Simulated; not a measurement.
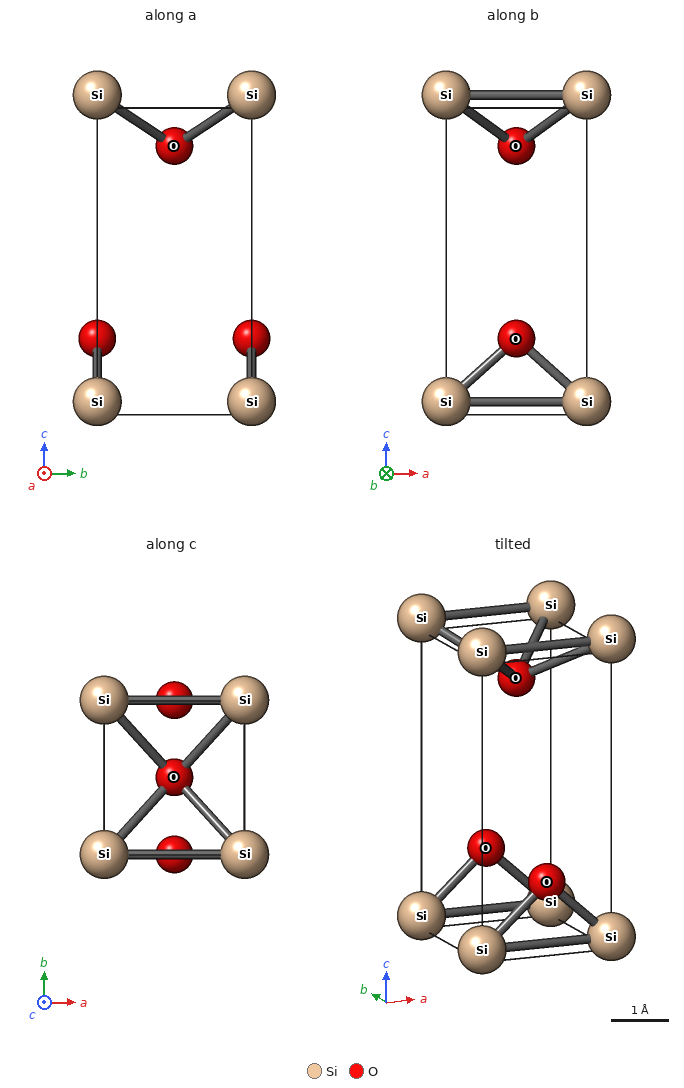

Structure drawing (ball-and-stick), viewed along the a axis, along the b axis, along the c axis and slightly off an axis. The conventional unit cell is drawn as a box.

Lattice parameters: a = 2.4702 Å, b = 2.7128 Å, c = 5.3899 Å, α = 90.000°, β = 90.000°, γ = 90.000°.

Question: Express the structure as a CIF with its space group and independent sites, with free fractional coordinates to two decimals.

Answer:
```cif
data_structure
_symmetry_space_group_name_H-M 'P m m 2'
_symmetry_Int_Tables_number 25
_cell_length_a 2.4702
_cell_length_b 2.7128
_cell_length_c 5.3899
_cell_angle_alpha 90.000
_cell_angle_beta 90.000
_cell_angle_gamma 90.000
_cell_volume 36.12
loop_
_atom_site_label
_atom_site_type_symbol
_atom_site_symmetry_multiplicity
_atom_site_Wyckoff_symbol
_atom_site_fract_x
_atom_site_fract_y
_atom_site_fract_z
_atom_site_occupancy
Si1 Si 1 a 0.00 0.00 0.04 1
O1 O 1 c 0.50 0.00 0.25 1
O2 O 1 d 0.50 0.50 0.88 1
```

The initial geometry was a structure type filled with these elements by a generator (whether the compound takes this form wasn't checked). Earlier steps of the study may have refined or changed the cell and positions. It went into a calculation with the program.

The PBE single point behind this (6 atoms in its input) took 3.4 s of wall time on one thread of Intel Xeon Platinum 8488C (Sapphire Rapids), with a peak memory of 0.34 GiB. Launch command: `dft run input.yaml --threads 1 --pin off --max-ram 2048MiB --backend cpu --events-out ev --progress --plain --runs-dir out`. The host was shared with other jobs. The program was a development build.
